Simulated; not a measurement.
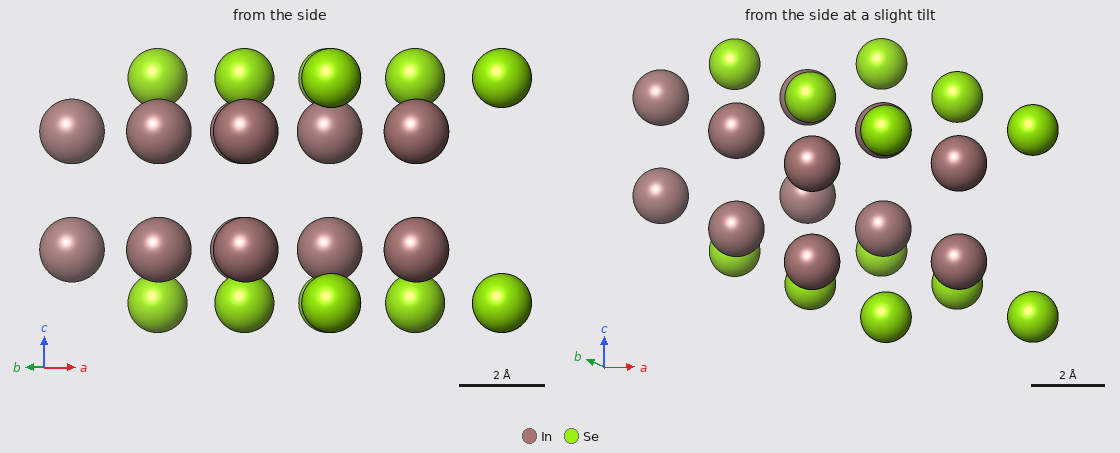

A spheres-only picture of a periodic slab, seen from the side and from the side at a slight tilt. The surface normal points up in side views; the vacuum is left out. 2×3 cells are drawn in the plane, with atoms at the edges repeated.

The cell holds 2 In, 2 Se.

**What are the top and bottom terminations?**

The top face ends in Se, the bottom face in Se. The two faces are alike.

**What is the thickness of the slab?**

About 5 Å from the lowest to the highest atom.

**State the number of planes and their content from above.**

Four planes: Se / In / In / Se.

Starting structure: a structure type filled with these elements by a generator (whether the compound takes this form wasn't checked). The cell was then strained or its atoms displaced on purpose. It was run through an electronic-structure code as a DFT input.

Cost: the r2SCAN single point behind this (4 atoms in its input) took 65 s of wall time on 4 threads of Arm Neoverse V2, with a peak memory of 2.2 GiB. The host was shared, and the program was a development build.
